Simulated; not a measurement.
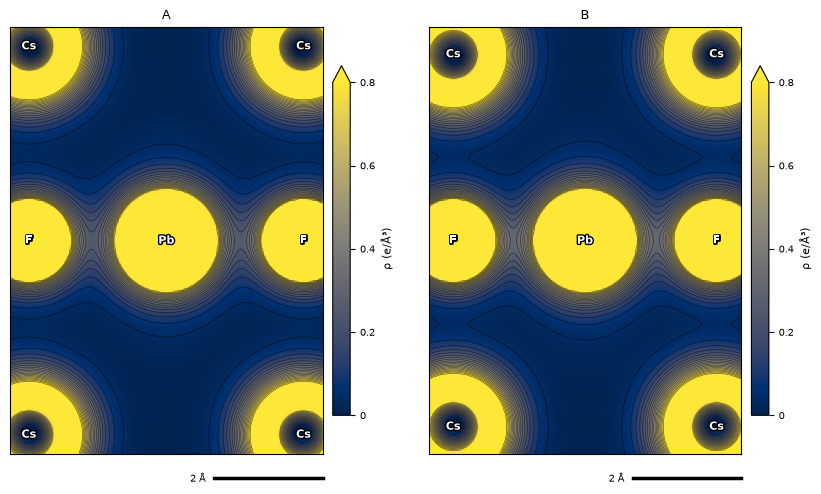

CsPbF₃. The valence electron density of two cells that differ in size, on the (101̄) plane of each (indices in the axes of the calculation cell), at one length scale and on one colour scale: A has 26.0 Å³ an atom and B 22.9.

Level of theory: DFT PBE, scalar-relativistic, plane waves, PAW.

The density is the valence pseudo-density of a PAW calculation; it isn't the true density close to the nuclei.

Question: What does the compression do to the bonding and the properties?

Answer: From the larger cell to the smaller, the shortest Cs–F contact goes from 3.58 to 3.43 Å, and the density at its midpoint from 0.04 to 0.06 e/Å³; Pb–F goes from 2.53 to 2.43 Å, and the density at its midpoint from 0.27 to 0.34 e/Å³; the pressure goes from −2.9 to 1.3 GPa; the Kohn–Sham gap goes from 3.3 eV to 2.8 eV.

Of two timed runs behind this (PBE single point; inputs of 5 atoms), the shorter took 9.5 s of wall time and the longer 9.9 s, on one thread of Intel Xeon at 2.5 GHz (Skylake/Cascade Lake). The hosts were shared with other jobs. The program was a development build.
